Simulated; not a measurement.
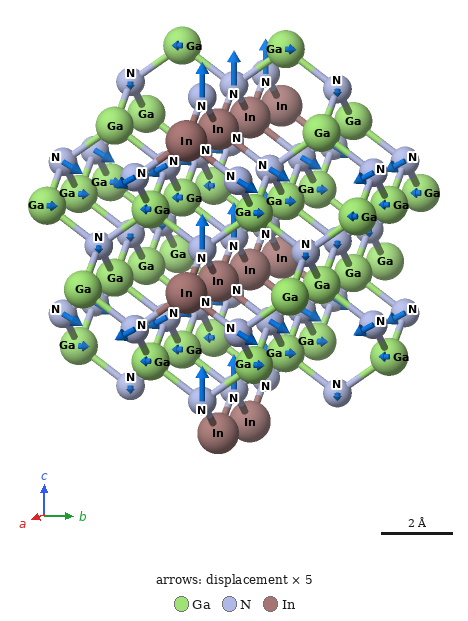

A relaxation of solid InGa₃N₄ (a generated structure, set up in Pmm2). The starting structure is drawn; blue arrows show the displacements (the part carried along by the change of the cell is left out), 5 times their true length.

The picture is a ball-and-stick view of the atoms within 5.8 Å of the atom that moves most (axes of the cell of the calculation), seen slightly off an axis.

Method: DFT, PBE, plane waves, PAW.

Input file:
```yaml
crystal:
  lattice:
    - [3.0514518471, 0.0, 0.0]
    - [0.0, 6.1029036941, 0.0]
    - [0.0, 0.0, 4.3154045871]
  atoms:
    - { symbol: Ga, position: [0.0, 0.75, 0.0] }
    - { symbol: "N", position: [0.5, 0.75, 0.25] }
    - { symbol: Ga, position: [0.5, 0.0, 0.5] }
    - { symbol: "N", position: [0.0, 0.0, 0.75] }
    - { symbol: Ga, position: [0.0, 0.25, 0.0] }
    - { symbol: "N", position: [0.5, 0.25, 0.25] }
    - { symbol: In, position: [0.5, 0.5, 0.5] }
    - { symbol: "N", position: [0.0, 0.5, 0.75] }
kpoints:
  mp_grid: { grid: [8, 4, 6] }
hamiltonian:
  xc: pbe
scf:
  occupations: { method: fermi_dirac, width: 0.02 }
relax:
  f_tol: 0.005
  cell: {}
```

Run as
```bash
dft run input.yaml --threads 2 --pin off --max-ram 20275MiB --backend cpu --events-out ev --progress --plain --runs-dir out
```

Question: What happened in the run?

Answer: The largest move relative to the cell is that of N8, 0.20 Å along +c. By element the largest moves are N 0.20 Å, Ga 0.06 Å. In stays in place. Cell: a 3.051 → 3.292 Å (+7.9 %), b 6.103 → 6.621 Å (+8.5 %), c 4.315 → 4.674 Å (+8.3 %). Volume +26.8 %. Among the contacts that change: N2–In7 1.869 → 2.159 Å, In7–N8 1.869 → 2.144 Å, Ga1–N4 1.869 → 2.002 Å, Ga1–N2 1.869 → 1.983 Å. Among the angles between lasting bonds that change: Ga1–N8–Ga5 109.5° → 121.3°, In7–N8–In7 109.5° → 100.3°, N8–In7–N8 109.5° → 100.3°. The space group stays Pmm2 (No. 25). The energy falls by 591 meV per atom in 7 accepted moves (9 points after the start). The largest force component goes from 6.2 to 0.0031 eV/Å. Pressure: 69.35 GPa at the start and 0.01 GPa at the end. At 2 points the geometry stayed and the basis and grid were re-selected for the new cell (energy shift of 21.8 meV per atom at most each time).

The PBE relaxation behind this (8 atoms in its input) took 68 s (wall time) on 2 threads of AMD EPYC 7R13 (Zen 3), with a peak memory of 0.71 GiB. The host was shared, and the program was a development build.
